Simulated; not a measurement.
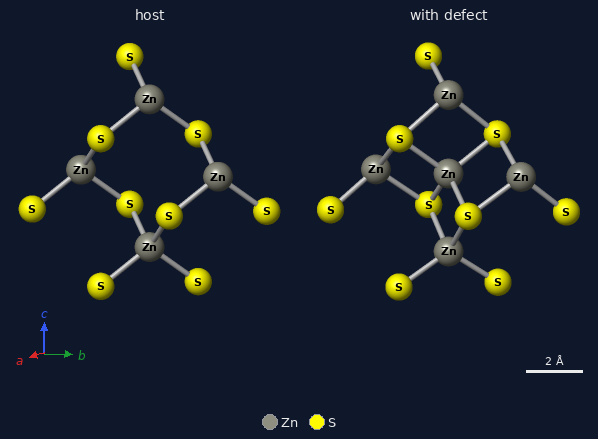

Left: perfect ZnS. Right: the same region with one point defect, after relaxing the atoms in a supercell of 64 sites. Style: ball-and-stick. Shown: the atoms within 4.6 Å of one point, in a slice 4.2 Å thick across the line of sight, slightly off an axis.

Method: DFT, PBEsol, PAW, plane waves. (plane-wave cutoff 420 eV; k-point mesh 1 × 1 × 1; mesh shifted by (0.25, 0.25, 0.25); no spin polarisation) Fermi-Dirac smearing of 0.01 eV. A uniform background neutralises the charged cell. The axes drawn are those of the host's conventional cell.

**Which defect is it?**

An extra zinc atom is put between the host's atoms (an interstitial).

The charge state of the cell is +2.

**How does the lattice respond?**

The Zn atom starts at a place that has, in the undisturbed host, about 4 S at 2.32 Å, 6 Zn at 2.67 to 2.68 Å around it and ends with 4 S at 2.32 to 2.33 Å. Of the host's atoms, a zinc atom moves furthest from its site, by 0.16 Å.

Limits of the set-up: the cell is charged, on a uniform background, and energies carry no finite-size correction.

The PBEsol relaxation behind this (65 atoms in its input) needed 3.7 s (wall time) on one NVIDIA GB200 GPU, with 8 threads of Arm Neoverse V2. Command: `dft run in.yaml --threads 8 --pin off --max-ram 118750MiB --runs-dir r --events-out ev --progress --plain --backend cuda --devices 0, --max-vram 170GiB`. The machine was shared, and the program was a development build.
